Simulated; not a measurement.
**Field-gradient calculation of SiS$_{2}$**

The run: field-gradient calculation of SiS$_{2}$ (P2₁/c, 12 atoms in the cell). Method and program: DFT, r2SCAN, plane-wave PAW, default files, scalar-relativistic, no spin polarisation.

It belongs to a series of runs on one base structure; here: functional r2SCAN at the relaxed positions. Figures and captions count atoms from 1; the log counts them from 0 in places.

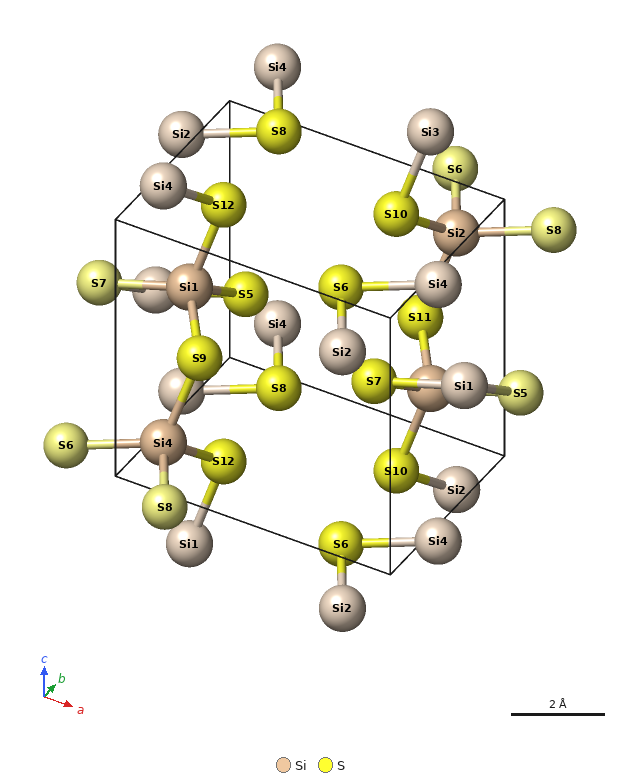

*The structure (ball-and-stick view of the cell of the calculation, seen slightly off an axis; neighbours outside the cell are drawn fainter; atoms are numbered from 1 in the order of the input).*

Near neighbours in the crystal (not all of them lie inside the picture): Si has 4 S at 2.14 to 2.15 Å; S has 2 Si at 2.14 to 2.15 Å.

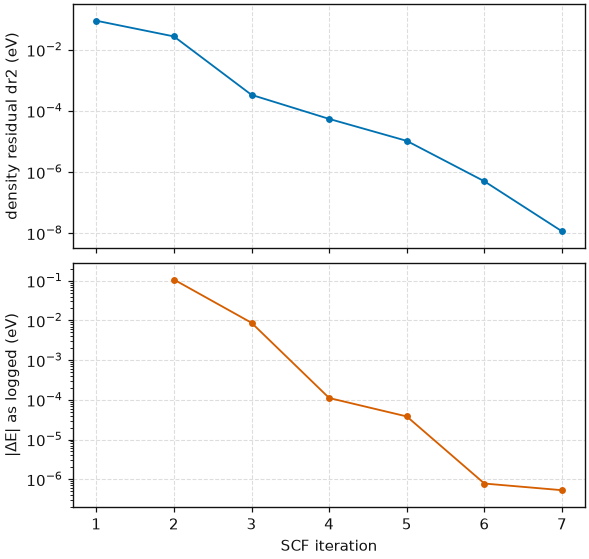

*Convergence of the self-consistent field: density residual dr2 and size of the energy change against the SCF iteration.*

The residual falls at every step.

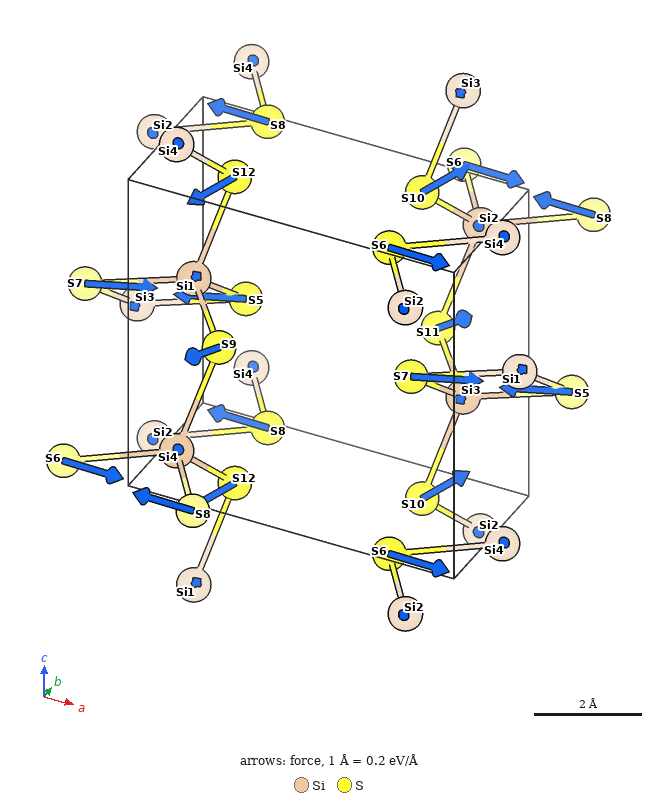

*Forces on the atoms as blue arrows (ball-and-stick view of the cell of the calculation, seen slightly off an axis; neighbours outside the cell are drawn fainter; atoms are numbered from 1 in the order of the input).*

The largest act on S5, S6, S7, S8 (0.29 eV/Å); S9, S10, S11, S12 (0.23 eV/Å). The geometry is not a stationary point of this energy.

These pictures come from the run below.

**Input file**
```yaml
crystal:
  lattice:
    - [6.4239786121, 0.0, 0.0]
    - [0.0, 7.94685621, 0.0]
    - [-1.4298059042, 0.0, 5.7030704257]
  atoms:
    - { symbol: Si, position: [0.1178660671, 0.3645091135, 0.6135592864] }
    - { symbol: Si, position: [0.8821339329, 0.8645091135, 0.8864407136] }
    - { symbol: Si, position: [0.8821339329, 0.6354908865, 0.3864407136] }
    - { symbol: Si, position: [0.1178660671, 0.1354908865, 0.1135592864] }
    - { symbol: S, position: [0.2224968092, 0.6047910991, 0.5142948087] }
    - { symbol: S, position: [0.7775031908, 0.1047910991, 0.9857051913] }
    - { symbol: S, position: [0.7775031908, 0.3952089009, 0.4857051913] }
    - { symbol: S, position: [0.2224968092, 0.8952089009, 0.0142948087] }
    - { symbol: S, position: [0.2458593168, 0.1446697096, 0.4872124938] }
    - { symbol: S, position: [0.7541406832, 0.6446697096, 0.0127875062] }
    - { symbol: S, position: [0.7541406832, 0.8553302904, 0.5127875062] }
    - { symbol: S, position: [0.2458593168, 0.3553302904, 0.9872124938] }
kpoints:
  mp_grid: { grid: [5, 4, 5] }
scf:
  occupations: { method: fermi_dirac, width: 0.01 }
hamiltonian:
  xc: r2scan
  pseudopotentials: { kind: paw }
output:
  forces: true
  stress: true
  populations: true
  efg: { quadrupole_moments_barn: { S: -0.0694 }, contact_densities: true }
```

Run as:
```bash
dft run input.yaml --threads 1 --pin off --max-ram 3072MiB --backend cpu --events-out ev --progress --plain --runs-dir out
```

**Output**
```
Engine: dft, aarch64-unknown-linux-gnu
Pseudopotentials: kind: paw
Pseudopotential: Si, paw, valence charge 4, recommended cutoff 500 eV (meta_gga), Si.paw
Pseudopotential: S, paw, valence charge 6, recommended cutoff 500 eV (meta_gga), S.paw
Functional definition: r2SCAN
  parameter k0 = 0.174
  parameter k1 = 0.065
  parameter a1 = 4.9479
  exchange = r2scan_x(k0 = k0, k1 = k1, a1 = a1)
  correlation = r2scan_c
Crystal: 12 atoms, lattice volume = 291.144 Å³
Basis set: ecut = 500 eV, 7393 PW (Γ), exchange–correlation on 192×240×180 points (64 copies of the dense FFT grid, shifted against one another)
Bands: 44, of which v1, the nominal top of the filled ones, is band 32 counted from 1 (31 counted from 0)
Symmetry: 4 space group operations
Space group: P21/c (ITA 14), of the structure as read, at distance tolerance 6.6e-5 Å
k-points: 39 of 100
Non-local potential: Si, projectors of the file, l = 0: 2, l = 1: 2, l = 2: 2
Non-local potential: S, projectors of the file, l = 0: 2, l = 1: 2, l = 2: 2
PAW form: soft (Blöchl's): semilocal exchange-correlation on the pseudo side does not see the compensation charge
PAW frozen core: Si, regenerated for the run's functional (the file was generated under x = pbe(κ = 0.804, μ = 0.2195149727645171), c = pbe(β = 0.06672455060314922))
PAW frozen core: S, regenerated for the run's functional (the file was generated under x = pbe(κ = 0.804, μ = 0.2195149727645171), c = pbe(β = 0.06672455060314922))
PAW one-centre angular grid: Si, 302 points (default); XC on 160 Gauss nodes
PAW one-centre angular grid: S, 302 points (default); XC on 160 Gauss nodes
Initial density: superposition of atomic densities (neutral atoms: chi_scale 0, normalization atom), corrected by the library's trained network
Initial wavefunctions: pseudopotential atomic-orbital guess
Functional: x = r2scan, c = r2scan; τ floored in thin density (d = 2e-4 eV/Å³)
SCF iter   1: F=—  HF=-9811.749722 eV  |F-HF|=—  |Δ(HF+E_count)|=         —  Δρ=4.67e-3  dr2=8.89e-2  dr2_τ=1.75e-1  ethr=1.77e-3  ⟨swp⟩=7.9  Hψ=9480  notcnv=0  defer=8
preconditioner: auto → Resta (q_TF=auto, 2.120 Å⁻¹)  ε∞=3.6  [insulator: Δε(μ)=3.573 eV  Ē_g=10.730 eV  σ=0.010 eV  W_gap=1.00  n_scr=44 (ndim 8)  ℏωp=17.4 eV  f_vac=0.024  D(μ)=0.00/eV (n_scr^D=0)  ε∞_Penn≈3.6]
SCF iter   2: F=—  HF=-9811.856265 eV  |F-HF|=—  |Δ(HF+E_count)|=   1.07e-1  Δρ=2.92e-3  dr2=2.72e-2  dr2_τ=2.57e-4  ethr=1.39e-4  ⟨swp⟩=2.9  Hψ=3424  notcnv=0  defer=255
SCF iter   3: F=—  HF=-9811.847551 eV  |F-HF|=—  |Δ(HF+E_count)|=   8.71e-3  Δρ=3.28e-4  dr2=3.33e-4  dr2_τ=6.00e-5  ethr=4.25e-5  ⟨swp⟩=3.0  Hψ=2823  notcnv=0  defer=255
SCF iter   4: F=—  HF=-9811.847662 eV  |F-HF|=—  |Δ(HF+E_count)|=   1.11e-4  Δρ=1.40e-4  dr2=5.44e-5  dr2_τ=9.72e-7  ethr=5.21e-7  ⟨swp⟩=2.0  Hψ=2709  notcnv=0  defer=255
SCF iter   5: F=—  HF=-9811.847700 eV  |F-HF|=—  |Δ(HF+E_count)|=   3.81e-5  Δρ=4.17e-5  dr2=1.04e-5  dr2_τ=5.15e-7  ethr=8.51e-8  ⟨swp⟩=2.0  Hψ=2711  notcnv=0  defer=255
SCF iter   6: F=—  HF=-9811.847699 eV  |F-HF|=—  |Δ(HF+E_count)|=   7.77e-7  Δρ=1.09e-5  dr2=4.94e-7  dr2_τ=1.72e-8  ethr=1.62e-8  ⟨swp⟩=2.2  Hψ=2529  notcnv=0  defer=255
SCF iter   7: F=-9811.847700 eV  HF=-9811.847700 eV  |F-HF|=1.17e-8  |Δ(HF+E_count)|=   5.28e-7  Δρ=1.74e-6  dr2=1.14e-8  dr2_τ=3.92e-10  ethr=1.56e-10  ⟨swp⟩=13.0  Hψ=9751  notcnv=0
SCF 1 converged in 7 iterations: F = -9811.847700 eV  dr2 = 1.14e-8
  greatest PAW one-centre occupation: 0.884 electrons in one spin orbital (limit 2), on the S atom at site 7 (counted from 0), in its partial waves of l = 0
SCF converged after 7 iterations
Free energy (F): -9811.847700 eV
Harris-Foulkes:  -9811.847700 eV  (|F-HF|=1.17e-8)
Internal energy: -9811.847700 eV  (E = F + TS)
E sigma→0 (E₀):  -9811.847700 eV
Fermi energy:    4.231744 eV
--- Per-component energies (eV) ---
  E_band       = -185.870718
  E_kinetic    = 1021.252812
  E_local      = -1649.495943  (includes V_loc(G=0)·N_el)
  E_nonlocal   = 321.044818
  E_hartree    = 542.524520
  E_xc         = -940.474641
  E_vxc        = -959.039115  (∫ρ·V_xc dr)
  E_paw        = -6953.486112  (= ΣΔE_a)
  E_vpaw       = -50.543894  (= ΣTr[D̂ρ^β])
  E_aug_tail   = 0.000023  (compensation charges beyond the density's cutoff)
  E_vtau       = 45.860520  (kinetic-family band-sum trace: ∫τ·v_τ [+ j·A + Jᵃ·Aᵃ] dr)
  E_ewald      = -2152.029311
  E_core_change = -1.183866  (= ΣΔE_core)
  E_smearing   = -0.000000  (= −TS)
  E_closure    = -0.000000  (closes the sum)
  Σ components = -9811.847700   (vs F -9811.847700, Δ=0.00e0)
--- Forces (eV/Å), atoms counted from 1 ---
  atom   1  Si     0.01701017     0.03427248     0.02472961
  atom   2  Si    -0.01701017     0.03427248    -0.02472961
  atom   3  Si    -0.01701017    -0.03427248    -0.02472961
  atom   4  Si     0.01701017    -0.03427248     0.02472961
  atom   5  S     -0.25767894    -0.13254784    -0.02880413
  atom   6  S      0.25767894    -0.13254784     0.02880413
  atom   7  S      0.25767894     0.13254784     0.02880413
  atom   8  S     -0.25767894     0.13254784    -0.02880413
  atom   9  S     -0.13476692     0.14588169    -0.11911495
  atom  10  S      0.13476692     0.14588169     0.11911495
  atom  11  S      0.13476692    -0.14588169     0.11911495
  atom  12  S     -0.13476692    -0.14588169    -0.11911495
  max |Σ_I F_I| component: 1.11e-16 eV/Å
--- Stress (GPa, compression-positive) ---
       -1.079822      -0.000000      -0.230875
       -0.000000      -1.075000      -0.000000
       -0.230875      -0.000000      -0.700700
  P = ⅓ Tr σ = -0.9518 GPa (-9.518 kbar)
--- PAW observables at the nuclei: V_zz in 10²¹ V/m², potentials from the cell's mean, atoms counted from 1 ---
  atom   1  Si V_zz =    +0.757812   η = 0.5989   by run symmetry: allowed
            electrostatic potential = -1352.883330 V   contact ρ = 12786.592662 e/Å³
  atom   2  Si V_zz =    +0.757812   η = 0.5989   by run symmetry: allowed
            electrostatic potential = -1352.883330 V   contact ρ = 12786.592662 e/Å³
  atom   3  Si V_zz =    +0.757812   η = 0.5989   by run symmetry: allowed
            electrostatic potential = -1352.883330 V   contact ρ = 12786.592662 e/Å³
  atom   4  Si V_zz =    +0.757812   η = 0.5989   by run symmetry: allowed
            electrostatic potential = -1352.883330 V   contact ρ = 12786.592662 e/Å³
  atom   5  S  V_zz =   -13.286731   η = 0.6171   by run symmetry: allowed   C_q = +22.2963 MHz
            electrostatic potential = -1629.199411 V   contact ρ = 19739.967326 e/Å³
  atom   6  S  V_zz =   -13.286731   η = 0.6171   by run symmetry: allowed   C_q = +22.2963 MHz
            electrostatic potential = -1629.199411 V   contact ρ = 19739.967326 e/Å³
  atom   7  S  V_zz =   -13.286731   η = 0.6171   by run symmetry: allowed   C_q = +22.2963 MHz
            electrostatic potential = -1629.199411 V   contact ρ = 19739.967326 e/Å³
  atom   8  S  V_zz =   -13.286731   η = 0.6171   by run symmetry: allowed   C_q = +22.2963 MHz
            electrostatic potential = -1629.199411 V   contact ρ = 19739.967326 e/Å³
  atom   9  S  V_zz =   -13.972936   η = 0.7260   by run symmetry: allowed   C_q = +23.4478 MHz
            electrostatic potential = -1629.209535 V   contact ρ = 19739.068546 e/Å³
  atom  10  S  V_zz =   -13.972936   η = 0.7260   by run symmetry: allowed   C_q = +23.4478 MHz
            electrostatic potential = -1629.209535 V   contact ρ = 19739.068546 e/Å³
  atom  11  S  V_zz =   -13.972936   η = 0.7260   by run symmetry: allowed   C_q = +23.4478 MHz
            electrostatic potential = -1629.209535 V   contact ρ = 19739.068546 e/Å³
  atom  12  S  V_zz =   -13.972936   η = 0.7260   by run symmetry: allowed   C_q = +23.4478 MHz
            electrostatic potential = -1629.209535 V   contact ρ = 19739.068546 e/Å³
--- Band table (eV; the first three rows and the last of 39) ---
  k-point 0: bands = ["-12.3473", "-11.4551", "-11.1653", "-10.0442", "-9.8292", "-9.7713", "-9.7527", "-9.4800", "-5.7001", "-4.3618", "-3.2164", "-3.1958", "-2.0175", "-1.8954", "-1.8200", "-1.4749", "-1.4130", "-1.1829", "0.0513", "0.0570", "0.1841", "0.3983", "0.7158", "0.8895", "1.1895", "1.6073", "1.8492", "1.8933", "2.1174", "2.1797", "2.2197", "2.2589", "6.0099", "6.8383", "6.8961", "6.9917", "7.1088", "7.8364", "8.1023", "8.2807", "8.4942", "8.5631", "9.0680", "9.2687"]
  k-point 1: bands = ["-12.2562", "-11.5171", "-11.0631", "-10.0522", "-9.9726", "-9.8138", "-9.8062", "-9.5505", "-5.4226", "-4.1286", "-3.4837", "-3.2249", "-2.1735", "-2.0405", "-1.5734", "-1.5255", "-1.1762", "-0.8916", "-0.0483", "0.1118", "0.1246", "0.3256", "0.7295", "0.9550", "1.1080", "1.5934", "1.7859", "1.8869", "1.9784", "2.0459", "2.1547", "2.1632", "6.3150", "6.7704", "6.8512", "7.1412", "7.2711", "7.9805", "8.0456", "8.2483", "8.3924", "8.4323", "8.9050", "9.0035"]
  k-point 2: bands = ["-12.0134", "-11.7200", "-10.7764", "-10.3730", "-10.0499", "-9.9684", "-9.7451", "-9.6599", "-4.7908", "-4.0910", "-3.6889", "-3.3699", "-2.2248", "-2.0788", "-1.4206", "-1.3017", "-0.8287", "-0.6952", "-0.1321", "-0.0365", "0.0725", "0.4765", "0.4986", "0.6409", "0.9761", "1.1485", "1.8454", "1.9591", "2.0711", "2.0737", "2.1183", "2.1750", "6.2453", "6.4051", "6.9818", "7.1763", "7.7462", "7.8084", "7.8475", "8.2242", "8.4135", "8.5679", "9.0194", "9.0321"]
  k-point 38: bands = ["-11.9592", "-11.9592", "-10.5340", "-10.5340", "-9.8920", "-9.8920", "-9.6822", "-9.6822", "-4.9381", "-4.9381", "-2.9757", "-2.9757", "-2.0568", "-2.0568", "-1.5011", "-1.5011", "-1.0195", "-1.0195", "-0.3233", "-0.3233", "0.5884", "0.5884", "0.7572", "0.7572", "1.0796", "1.0796", "1.6495", "1.6495", "1.9811", "1.9811", "2.3240", "2.3240", "6.6832", "6.6832", "6.9447", "6.9447", "7.7243", "7.7243", "7.9537", "7.9537", "8.7696", "8.7696", "9.1149", "9.1149"]
--- Löwdin populations: 12 sites ---
  site symbol       q [e]
     0     Si      3.2140
     1     Si      3.2140
     2     Si      3.2140
     3     Si      3.2140
     4      S      6.2562
     5      S      6.2562
     6      S      6.2562
     7      S      6.2562
     8      S      6.2585
     9      S      6.2585
    10      S      6.2585
    11      S      6.2585
  spilling = 0.016955 (of n_electrons = 64.000000)
```

**File populations.tsv**
```
# site	symbol	l	j	q
# orbitals = lowdin
# n_electrons = 64.000000
# spilling = 0.016955
0	Si	0_3S	-	1.050614
0	Si	1_3P	-	2.163368
1	Si	0_3S	-	1.050614
1	Si	1_3P	-	2.163368
2	Si	0_3S	-	1.050614
2	Si	1_3P	-	2.163368
3	Si	0_3S	-	1.050614
3	Si	1_3P	-	2.163368
4	S	0_3S	-	1.728166
4	S	1_3P	-	4.528082
5	S	0_3S	-	1.728166
5	S	1_3P	-	4.528082
6	S	0_3S	-	1.728166
6	S	1_3P	-	4.528082
7	S	0_3S	-	1.728166
7	S	1_3P	-	4.528082
8	S	0_3S	-	1.694710
8	S	1_3P	-	4.563782
9	S	0_3S	-	1.694710
9	S	1_3P	-	4.563782
10	S	0_3S	-	1.694710
10	S	1_3P	-	4.563782
11	S	0_3S	-	1.694710
11	S	1_3P	-	4.563782
```

**Results in brief**

| quantity | value |
| --- | --- |
| outcome | converged |
| space group (tolerance 0.01 Å) | P2₁/c (14) |
| electrons treated | 64 |
| free energy | −9811.8477 eV |
| Fermi energy | 4.232 eV |
| gap on the k-point mesh | 3.58 eV |
| pressure | −0.95 GPa |
| field gradient V_zz (10²¹ V/m²) | Si 0.76, Si 0.76, Si 0.76, Si 0.76, S −13.29, S −13.29, S −13.29, S −13.29 (the first 8 of 12 sites) |
| largest force (length of the vector) | 0.291 eV/Å |
| hardware | 1 thread of Arm Neoverse V1, 24 GiB of memory available, shared host |
| wall time | 1.7 min |
| peak memory | 1.2 GiB |
